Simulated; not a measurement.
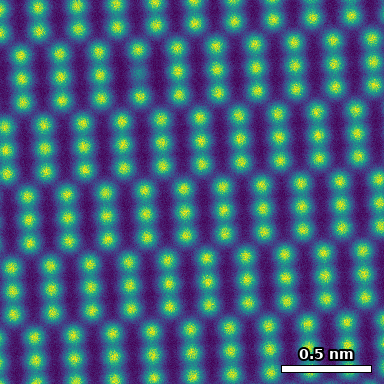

HAADF-like image of Mo (P6/mmm, No. 191) along [101]. Simulation: incoherent imaging, intensity Z^1.6 per atom, probe width 0.94 Å, thin sample. The probe carries 25 % of its weight in a tail 2.5 times as wide. Shot noise was added.

The sample is 2 repeats (10.6 Å) thick. One point defect was put into the perfect crystal, without relaxing the atoms around it. Brightness is counted from the darkest point of the image. Host structure: the input geometry of an electronic-structure calculation (not necessarily at equilibrium); the starting structure was generated, so it need not be a known form of this composition.

### Where is the defect (in Å from the left and the top edge), and what does its contrast suggest?

At about 8 Å from the left and 4 Å from the top. The column is dimmer, which points to a vacancy or a lighter atom. The column holds 2 atoms (Mo) through the sample, and one Mo atom is missing, so its peak drops to about 45 % of that of its equals.

The run behind this (3 atoms in its input) took 17 s (wall time) on one thread of Intel Xeon Platinum 8259CL (Skylake/Cascade Lake). The host was shared, and the program was a development build.
